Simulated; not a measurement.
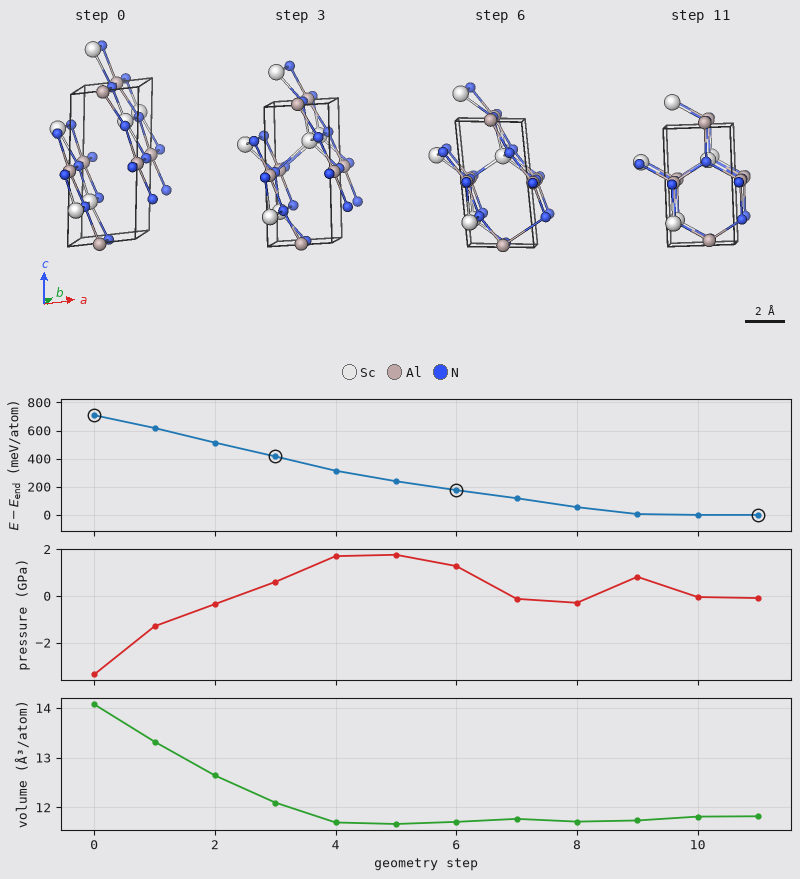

Frames of a relaxation of crystalline ScAlN$_{2}$ (a generated structure, set up in P1) (coarse preliminary run), marked on the history of the run. The picture is a ball-and-stick view of the cell of the calculation, seen slightly off an axis.

Computed with DFT PBE, scalar-relativistic, plane waves, PAW. Settings: plane-wave cutoff 420 eV; k-point mesh 6 × 6 × 4; occupations gaussian; smearing width 0.2 eV; no spin polarisation; cell and atoms relaxed; force threshold 0.025 eV/Å; at most 60 steps.

### What happens along the run?

The run was cut off at its time limit before it had confirmed the relaxation, so the last structure need not be the relaxed one. The energy falls by 709 meV per atom in 11 geometry steps. Largest force component: 2.7 eV/Å at the start, 0.018 eV/Å at the end. The pressure goes from −3.35 to −0.09 GPa. The atom that moves furthest relative to the cell is an N atom (0.73 Å roughly along [−3 0 −1]). Largest moves by element: N 0.73 Å, Al 0.60 Å, Sc 0.44 Å. Cell: a 3.584 → 3.511 Å (−2.0 %), b 4.150 → 4.356 Å (+5.0 %), c 7.984 → 6.184 Å (−22.5 %), α 82.9° → 90.0°, β 82.3° → 90.2°, γ 73.9° → 89.4°. Volume −16.0 %. Near-neighbour distances that change, for instance: Al–N 3.762 → 2.039 Å, Al–N 3.667 → 2.039 Å, N–Sc 3.492 → 2.045 Å, N–Sc 3.410 → 2.044 Å. New bonds form, among them: Al–N (3.67 → 2.04 Å), Al–N (3.76 → 2.04 Å), N–Sc (3.41 → 2.04 Å), N–Sc (3.49 → 2.04 Å). Among the angles between lasting bonds that change: Al–N–Al 175.6° → 120.7°, N–Al–N 174.1° → 120.7°, Sc–N–Sc 173.4° → 121.2°. The space group stays P1 (No. 1). From step 0 to 3: a Sc atom moves most (0.43 Å), volume −14.0 %, energy −293 meV per atom. From step 3 to 6: an N atom moves most (0.22 Å), volume −3.2 %, energy −240 meV per atom. From step 6 to 11: an N atom moves most (0.58 Å), volume +1.0 %, energy −176 meV per atom.

```json
{"step": "0", "E − E(0), meV/atom": "0.00", "largest force component, eV/Å": "2.6796", "pressure, GPa": "-3.35", "volume, Å³/atom": "14.075"}
{"step": "1", "E − E(0), meV/atom": "-90.98", "largest force component, eV/Å": "1.4525", "pressure, GPa": "-1.29", "volume, Å³/atom": "13.323"}
{"step": "2", "E − E(0), meV/atom": "-195.00", "largest force component, eV/Å": "1.6336", "pressure, GPa": "-0.35", "volume, Å³/atom": "12.644"}
{"step": "3", "E − E(0), meV/atom": "-293.24", "largest force component, eV/Å": "1.4459", "pressure, GPa": "0.60", "volume, Å³/atom": "12.098"}
{"step": "4", "E − E(0), meV/atom": "-394.96", "largest force component, eV/Å": "1.2065", "pressure, GPa": "1.70", "volume, Å³/atom": "11.698"}
{"step": "5", "E − E(0), meV/atom": "-469.62", "largest force component, eV/Å": "0.6971", "pressure, GPa": "1.76", "volume, Å³/atom": "11.667"}
{"step": "6", "E − E(0), meV/atom": "-532.98", "largest force component, eV/Å": "0.8616", "pressure, GPa": "1.28", "volume, Å³/atom": "11.710"}
{"step": "7", "E − E(0), meV/atom": "-590.51", "largest force component, eV/Å": "0.9526", "pressure, GPa": "-0.12", "volume, Å³/atom": "11.770"}
{"step": "8", "E − E(0), meV/atom": "-654.16", "largest force component, eV/Å": "0.9573", "pressure, GPa": "-0.29", "volume, Å³/atom": "11.715"}
{"step": "9", "E − E(0), meV/atom": "-703.16", "largest force component, eV/Å": "0.2442", "pressure, GPa": "0.82", "volume, Å³/atom": "11.738"}
{"step": "10", "E − E(0), meV/atom": "-709.15", "largest force component, eV/Å": "0.0133", "pressure, GPa": "-0.04", "volume, Å³/atom": "11.816"}
{"step": "11", "E − E(0), meV/atom": "-709.27", "largest force component, eV/Å": "0.0181", "pressure, GPa": "-0.09", "volume, Å³/atom": "11.822"}
```

The PBE cell relaxation behind this (8 atoms in its input) was stopped at its time limit after 9.5 min of wall time on one thread of Intel Xeon at 2.5 GHz (Skylake/Cascade Lake), with a peak memory of 0.52 GiB. Launch command: `dft run input.yaml --threads 1 --pin off --max-ram 2560MiB --backend cpu --events-out ev --progress --plain --runs-dir out`. The host was shared, and the program was a development build.
